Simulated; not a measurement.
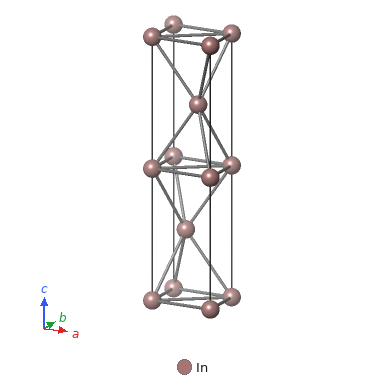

System: In, space group P6_3/mmc (No. 194). The picture shows the conventional cell.

Structure:
```yaml
crystal:
  lattice:
    - [3.44753, 0.00000, 0.00000]
    - [-1.72377, 2.98565, 0.00000]
    - [0.00000, 0.00000, 11.19762]
  atoms:
    - { symbol: In, position: [0.00000, 0.00000, 0.00000] }
    - { symbol: In, position: [0.00000, 0.00000, 0.50000] }
    - { symbol: In, position: [0.33333, 0.66667, 0.25000] }
    - { symbol: In, position: [0.66667, 0.33333, 0.75000] }
```

One of the inputs:
```
crystal:
  lattice:
    - [3.4009367369, 0.0, 0.0]
    - [-1.7004683684, 2.9452976109, 0.0]
    - [0.0, 0.0, 11.0462807602]
  atoms:
    - { symbol: In, position: [1.0, 1.0, 1.0] }
    - { symbol: In, position: [1.0, 1.0, 0.5] }
    - { symbol: In, position: [0.3333333333, 0.6666666667, 0.25] }
    - { symbol: In, position: [0.6666666667, 0.3333333333, 0.75] }
hamiltonian:
  xc: rpbe
  pseudopotentials:
    kind: paw
    paw:
      In: "pseudopotentials/In.paw"
basis:
  ecutwfc: 420
  fft_grid_basis: typed
kpoints:
  mp_grid: { grid: [12, 12, 4], shift: [0, 0, 0] }
magnetization:
  spin_polarized: false
scf:
  occupations: { method: fermi_dirac, width: 0.1 }
  lower_state_search: "off"
output:
  stress: true
```

Method: plane-wave DFT, scalar-relativistic PAW made under PBE with cores redone for the functional, no dispersion; the given relaxed cell is scaled uniformly, energy at zero smearing counts from the unscaled cell, pressure at the given Fermi-Dirac smearing is positive in compression. Level: RPBE, no spin polarisation.

wave cutoff 420 eV; smearing width 0.1 eV; k mesh 12×12×4.

V(given) is 28.81 Å³/atom.

Predict the energy change per atom and pressure against V/V(given). The V/V(given) takes the values 0.88, 0.92, 0.96, 1.00, 1.04, 1.08, 1.12.

A third-order Birch–Murnaghan fit gives V0 = 28.77 Å³/atom, B0 = 30.3 GPa and B′ = 5.3. The energy change per atom is 49.98 meV at V/V(given) 0.88 and 31.70 meV at 1.12; the lowest computed point is at V/V(given) 1.00 (0.00 meV), in a single well. The pressure falls from 5.37 GPa at V/V(given) 0.88 to −2.49 GPa at 1.12, and changes sign near 1.00.

```csv
V/V(given),energy change per atom (meV),pressure (GPa)
0.88,49.98,5.37
0.92,20.01,3.13
0.96,4.41,1.38
1.00,0.00,0.02
1.04,4.32,-1.04
1.08,15.40,-1.86
1.12,31.70,-2.49
```

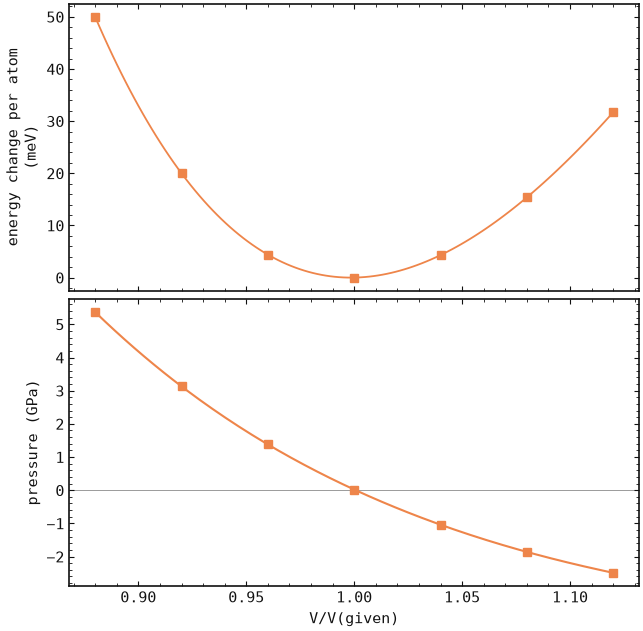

Cost: 7 timed runs behind this (RPBE equation of state; inputs of 4 atoms) needed 5.2 to 10 s of wall time each (median 5.8 s), on 2 threads of Arm Neoverse V1. The hosts were shared, and the program was a development build.
